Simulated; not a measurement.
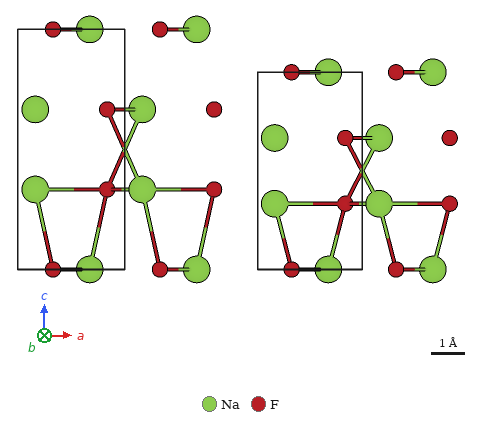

Two geometries of a crystal of NaF (a generated structure, set up in P3_212) (coarse preliminary run), drawn at one scale. One is the start of a relaxation, the other its converged end. Style: ball-and-stick. Shown: the cell of the calculation, repeated 2 × 1 × 1 with one cell outlined, along the b axis.

Method: DFT PBE, scalar-relativistic, plane waves, PAW. Settings: plane-wave cutoff 420 eV; k-point mesh 6 × 6 × 4; occupations gaussian; smearing width 0.1 eV; no spin polarisation; cell and atoms relaxed; force threshold 0.04 eV/Å; at most 70 steps.

### Which geometry has the lower energy?

The left one is the relaxed one. Over 7 accepted moves (10 points after the start) the energy falls by 98.4 meV per atom. The largest force component goes from 0.31 to 0.0033 eV/Å. Pressure: 10.59 GPa at the start and 0.10 GPa at the end. The SCF was repeated 3 times at an unchanged geometry on a basis and grid sized afresh for the cell, which shifted the energy by 18.6 meV per atom at most. The largest moves relative to the cell, 0.016 Å, are those of F atoms. By element the largest moves are F 0.016 Å, Na 0.011 Å. Cell: a = b 3.719 → 3.809 Å (+2.4 %), c 6.080 → 7.400 Å (+21.7 %). Volume +27.6 %. Some distances before and after: F–Na 2.280 → 2.694 Å, Na–Na 2.716 → 3.096 Å, Na–Na 2.785 → 3.137 Å, F–Na 2.088 → 2.165 Å. Among the angles between lasting bonds that change: F–Na–F 117.2° → 113.7°, Na–F–Na 117.2° → 113.7°, F–Na–F 153.5° → 157.0°. The space group stays P3_212 (No. 153).

Time and hardware: the PBE cell relaxation behind this (6 atoms in its input) took 1.9 min on one thread of Intel Xeon at 2.5 GHz (Skylake/Cascade Lake), with a peak memory of 0.39 GiB. The command was `dft run input.yaml --threads 1 --pin off --max-ram 2560MiB --backend cpu --events-out ev --progress --plain --runs-dir out`. The host was shared, so the time is rough. The program was a development build.
